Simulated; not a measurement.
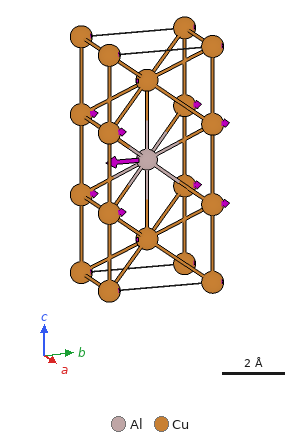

One vibrational mode of solid AlCu₅ (a generated structure) at the zone centre. The purple arrows are the displacements of the atoms (eigenvector over the root of the mass), of arbitrary overall length and sign. A ball-and-stick model of the cell of the calculation, seen slightly off an axis.

Theory: DFT PBE, scalar-relativistic, plane waves, PAW.

Input file:
```yaml
crystal:
  lattice:
    - [2.6708364184, 0.0, 0.0]
    - [0.0, 3.5505347382, 0.0]
    - [0.0, 0.0, 7.8486511895]
  atoms:
    - { symbol: Al, position: [0.5, 0.5, 0.5] }
    - { symbol: Cu, position: [0.5, 0.5, 0.8362927529] }
    - { symbol: Cu, position: [0.0, 0.0, 0.6702682555] }
    - { symbol: Cu, position: [0.0, 0.0, 0.3297317445] }
    - { symbol: Cu, position: [0.5, 0.5, 0.1637072471] }
    - { symbol: Cu, position: [0.0, 0.0, 0.0] }
basis:
  ecutwfc: 420
kpoints:
  mp_grid: { grid: [16, 12, 6] }
hamiltonian:
  xc: pbe
scf:
  occupations: { method: fermi_dirac, width: 0.15 }
output:
  eigenvalues: true
phonons:
  method: dfpt
  eigenvectors: true
```

Launched with:
```bash
dft run input.yaml --threads 4 --pin off --max-ram 8192MiB --backend cpu --events-out ev --progress --plain --runs-dir out
```

The frequencies depend somewhat on the k-mesh and the smearing.

### Give the symmetry, activity and frequency of this mode.

This is the B₂u mode at 275 cm⁻¹, optical level 13 of 14, counted from below (close levels taken together), infrared-active by symmetry. The Al and Cu (2t) sublattices move against the Cu (2q) and Cu (1a) sublattices, along b; the kinetic energy is shared as Al 73 %, Cu 27 %. In this calculation the crystal has no gap, so free carriers would screen its infrared response.

The PBE phonon run behind this took 10 min (wall time) on 4 threads of Intel Xeon Platinum 8259CL (Skylake/Cascade Lake), with a peak memory of 3.4 GiB. The host was shared, so the time is rough. The program was a development build.
